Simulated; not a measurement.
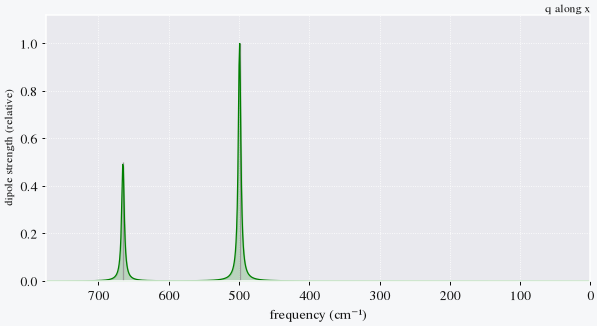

The figure shows the polar optical modes, transverse and longitudinal, approaching the zone centre along x for TiC, space group F-43m (No. 216) (cell built by us, not taken from a database). Lines are broadened by Lorentzians of 4.4 cm⁻¹ full width; the spectrum is scaled to its strongest line.

The given structure:
```yaml
crystal:
  lattice:
    - [0.00000, 2.40570, 2.40570]
    - [2.40570, 0.00000, 2.40570]
    - [2.40570, 2.40570, 0.00000]
  atoms:
    - { symbol: Ti, position: [0.00000, 0.00000, 0.00000] }
    - { symbol: C, position: [0.25000, 0.25000, 0.25000] }
```

Calculation: optical phonons of an insulator on the approach to the zone centre along x, y and z with the field of polar modes, imaginary frequencies are negative, field response on a mesh refined by the program; plane waves with PAW datasets. Level: PBE, no spin polarisation.

wave cutoff 420 eV; k mesh 12×12×12; occupations fixed; pressure −7.8 GPa.

Which of the stronger lines are transverse and which longitudinal?

The transverse (TO, twofold) lines lie at 499.3 and the longitudinal (LO) ones at 665.2 cm⁻¹, the same along x, y and z by the cubic symmetry.

Caveats: a crossing between the sampled k points may be missed.

The computed values:

```
at  frequency (cm⁻¹)  degeneracy  dipole strength ((D/Å)²/amu)
 x             499.3           2                           101
 x             665.2           1                          50.5
```

Timing: the PBE phonon run behind this took 2.2 min on one thread (processor not recorded). Command: `dft run input.yaml --threads 1 --pin off --max-ram 1228MiB --backend cpu --events-out ev --progress --plain --runs-dir out`. The program was a development build.
